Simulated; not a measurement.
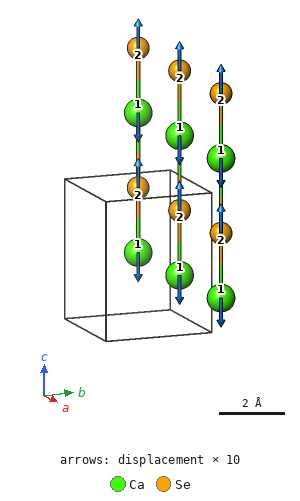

This is a relaxation of crystalline CaSe (a generated structure, set up in P4mm) (coarse preliminary run). The starting structure is drawn; blue arrows show the displacements (the part carried along by the change of the cell is left out), 10 times their true length.

The picture is a ball-and-stick view of the cell of the calculation, repeated 3 × 1 × 2 with one cell outlined, seen slightly off an axis.

Theory: DFT PBE, scalar-relativistic, plane waves, PAW.

Input
```yaml
crystal:
  lattice:
    - [3.5016167, 0.0, 0.0]
    - [0.0, 3.5016167, 0.0]
    - [0.0, 0.0, 4.4090174]
  atoms:
    - { symbol: Ca, position: [0.5, 0.5, 0.52335441] }
    - { symbol: Se, position: [0.5, 0.5, 0.98730538] }
basis:
  ecutwfc: 420
kpoints:
  mp_grid: { grid: [6, 6, 4] }
hamiltonian:
  xc: pbe
scf:
  occupations: { method: gaussian, width: 0.1 }
  lower_state_search: "off"
output:
  forces: true
  stress: true
  eigenvalues: true
relax:
  adjacent_minimum: "off"
  f_tol: 0.04
  max_steps: 70
  cell: { stress_tol: 0.4 }
```

Launched with:
```bash
dft run input.yaml --threads 1 --pin off --max-ram 2048MiB --backend cpu --events-out ev --progress --plain --runs-dir out
```

### Describe the change and its energy.

The largest moves relative to the cell, 0.095 Å, are those of Ca1 and Se2. Ca1 goes along −c. By element the largest moves are Ca 0.095 Å, Se 0.095 Å. Cell: a = b 3.502 → 5.738 Å (+63.9 %), c 4.409 → 5.261 Å (+19.3 %). Volume +220.4 %. Some distances before and after: Ca1–Ca1 3.502 → 5.738 Å, Ca1–Se2 2.046 → 2.630 Å, Ca1–Se2 (another image) 2.363 → 2.630 Å. The space group (tolerance 0.01 Å) goes from P4mm (No. 99) to P4/mmm (No. 123). After 16 accepted moves (19 points after the start) the energy has fallen by 2034 meV per atom. Largest force component: 7.8 eV/Å at the start, under 0.0001 eV/Å at the end. The pressure goes from 37.17 to 0.16 GPa. The SCF was repeated 3 times at an unchanged geometry on a basis and grid sized afresh for the cell, which shifted the energy by 56.9 meV per atom at most.

Run time: the PBE cell relaxation behind this (2 atoms in its input) took 1.9 min (wall time) on one thread of Arm Neoverse V1, with a peak memory of 0.4 GiB. The host was shared, and the program was a development build.
